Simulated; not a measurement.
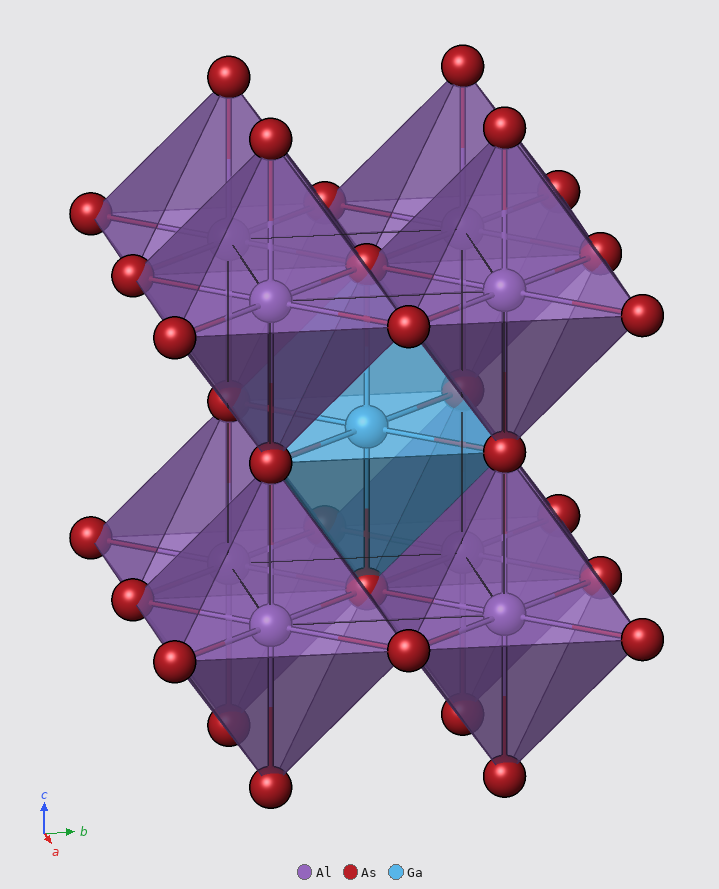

Crystal structure, polyhedral style, seen slightly off an axis. The edges of the conventional unit cell are marked. Some atoms of the next cells are drawn as well.

AlGaAs$_{2}$, space group P4/mmm (No. 123), a = 3.747 Å, b = 3.747 Å, c = 5.300 Å, α = 90.00°, β = 90.00°, γ = 90.00°. Its origin is a structure type filled with these elements by a generator (whether the compound takes this form wasn't checked). Earlier steps of the study may have refined or changed the cell and positions. It was run through an electronic-structure code as a DFT input.

This one geometry was computed with an electronic-structure code (DFT, plane waves, PAW) at three levels of theory: PBE with spin-orbit coupling, PBE and r2SCAN. It was relaxed beforehand with r2SCAN.

**Which level gives the highest pressure at this volume, and what does that say about its equilibrium volume?**

Highest: PBE with spin-orbit coupling (2.2 GPa) and PBE (2.2 GPa), which points to the largest equilibrium volume. Lowest, with the smallest volume: r2SCAN (-0.2 GPa). Levels within 0.5 GPa of each other can't be told apart.

**How does the band gap change with the level of theory?**

All levels give a metal.

**Collect the results in a table.**

| level | cutoff (eV) | k-mesh of the run's cell | gap (eV) | pressure (GPa) |
| --- | --- | --- | --- | --- |
| PBE with spin-orbit coupling | 420 | 8×8×6 | metal | 2.2 |
| PBE | 420 | 8×8×6 | metal | 2.2 |
| r2SCAN | 500 | 8×8×6 | metal | -0.2 |

Gaps are taken on the k-mesh, the band path or extra points of each run.

Run times: 3 timed runs behind this (inputs of 4 atoms) took 7.2 to 36 s of wall time each, on 2 threads of Arm Neoverse V1. Of these: PBE band structure, 7.2 s; r2SCAN single point, 12 s. Launch command: `dft run input.yaml --threads 2 --pin off --max-ram 2211MiB --backend cpu --events-out ev --progress --plain --runs-dir out`. The times give a sense of scale, and aren't a controlled comparison. The hosts were shared, so the times are rough. The program was a development build.
